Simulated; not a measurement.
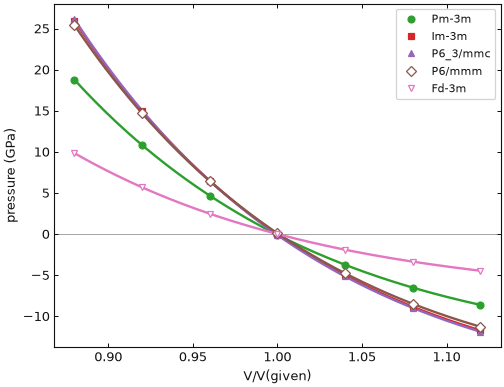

How it was computed, with an electronic-structure code: plane-wave DFT, scalar-relativistic PAW made under PBE with cores redone for the functional, no dispersion; the given relaxed cell is scaled uniformly, energy at zero smearing counts from the unscaled cell, pressure at the given Fermi-Dirac smearing is positive in compression. Level: RPBE, no spin polarisation.

- wave cutoff: 420 eV
- smearing width: 0.1 eV

**Figure.** Pressure against V/V(given), with one curve for each structure, for Pd.

Settings that differ: Pm-3m: k mesh 13×13×13; Im-3m: k mesh 16×16×16; P6_3/mmc: k mesh 15×15×8; P6/mmm: k mesh 9×9×13; Fd-3m: k mesh 10×10×10; V(given) differs: Pm-3m 18.49 Å³/atom, Im-3m 15.94 Å³/atom, P6_3/mmc 15.89 Å³/atom, P6/mmm 16.17 Å³/atom, Fd-3m 25.67 Å³/atom.

The fitted equilibrium volumes, smallest first, are P6_3/mmc 15.84, Im-3m 15.90, P6/mmm 16.14, Pm-3m 18.44, Fd-3m 25.62 Å³/atom. The fitted bulk moduli, smallest first, are Fd-3m 54, Pm-3m 105, P6/mmm 139, Im-3m 144, P6_3/mmc 145 GPa. For Pm-3m, the pressure falls from 18.77 GPa at V/V(given) 0.88 to −8.62 GPa at 1.12, and changes sign near 1.00. For Im-3m, the pressure falls from 25.96 GPa at V/V(given) 0.88 to −11.72 GPa at 1.12, and changes sign near 1.00. For P6_3/mmc, the pressure falls from 26.14 GPa at V/V(given) 0.88 to −11.89 GPa at 1.12, and changes sign near 1.00.

Timing: 35 timed runs behind this (RPBE equation of state) needed 0.63 to 4.2 s of wall time each (median 1.2 s), on 2 threads of various Arm Neoverse and Intel Xeon processors. Launch command: `dft run input.yaml --threads 2 --pin off --max-ram 5120MiB --backend cpu --events-out ev --progress --plain --runs-dir out`. The hosts were shared, so the times are rough. The program was a development build.
